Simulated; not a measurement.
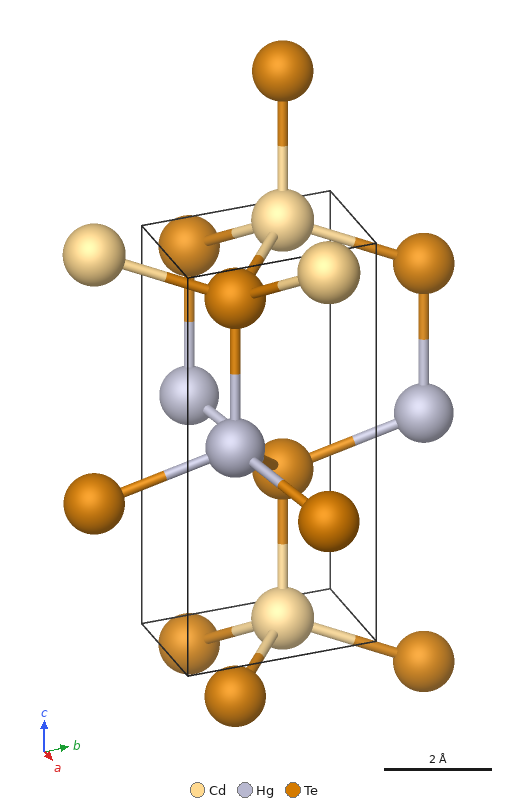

A ball-and-stick rendering, viewed slightly off an axis. The wireframe shows the simulation cell. Bonded atoms from the next cells complete the picture.

This input was run:
```yaml
crystal:
  lattice:
    - [4.6881187199, 0.0, 0.0]
    - [-2.3440593599, 4.0600299074, 0.0]
    - [0.0, 0.0, 7.6843822237]
  atoms:
    - { symbol: Cd, position: [0.3333333333, 0.6666666667, 0.9993507633] }
    - { symbol: Hg, position: [0.6666666667, 0.3333333333, 0.5004908754] }
    - { symbol: Te, position: [0.3333333333, 0.6666666667, 0.3740618056] }
    - { symbol: Te, position: [0.6666666667, 0.3333333333, 0.8760965358] }
basis:
  ecutwfc: 420
kpoints:
  mp_grid: { grid: [12, 12, 6] }
  band_path:
    path:
      - [[0.0, 0.0, 0.0], [0.5, 0.0, 0.0], [0.33333333, 0.33333333, 0.0], [0.0, 0.0, 0.0], [0.0, 0.0, 0.5], [0.5, 0.0, 0.5], [0.33333333, 0.33333333, 0.5], [0.0, 0.0, 0.5]]
      - [[0.5, 0.0, 0.5], [0.5, 0.0, 0.0]]
      - [[0.33333333, 0.33333333, 0.5], [0.33333333, 0.33333333, 0.0]]
    npoints: 14
hamiltonian:
  xc: pbe
scf:
  occupations: { method: gaussian, width: 0.1 }
  n_extra_bands: 10
output:
  forces: true
  stress: true
  eigenvalues: true
  populations: true
  dos: { projected: true, de: 0.02, nscf_kmesh: { grid: [15, 15, 8] } }
  bader: true
```
Run as:
```sh
dft run input.yaml --threads 1 --pin off --max-ram 2560MiB --backend cpu --events-out ev --progress --plain --runs-dir out
```

Theory: DFT PBE, scalar-relativistic, plane waves, PAW. Numerical settings: a cutoff energy of 420 eV, the zone sampled with 12×12×6 points, Gaussian smearing of 0.1 eV, no spin polarisation.

### State the Bader charges by element.

Cd +0.52 e; Hg +0.14 e; Te -0.43 to -0.24 e.

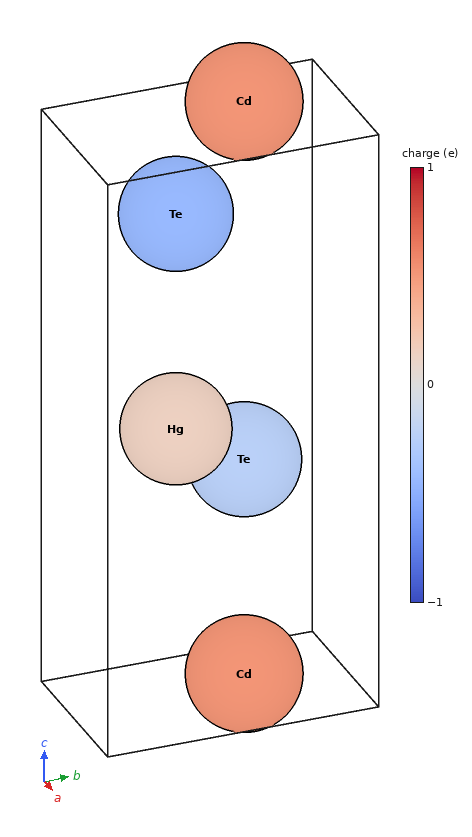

The atoms coloured by those charges.

The initial geometry was a structure type filled with these elements by a generator (whether the compound takes this form wasn't checked). Earlier steps of the study, as a rule a relaxation of our own, may have changed the cell and positions, so they can lie some per cent off the listed ones. It went into a calculation with the program.

Run time: the PBE single point behind this (4 atoms in its input) needed 2.1 min of wall time on one thread of Intel Xeon 6975P-C (Granite Rapids), with a peak memory of 1.1 GiB. The host was shared with other jobs. The program was a development build.
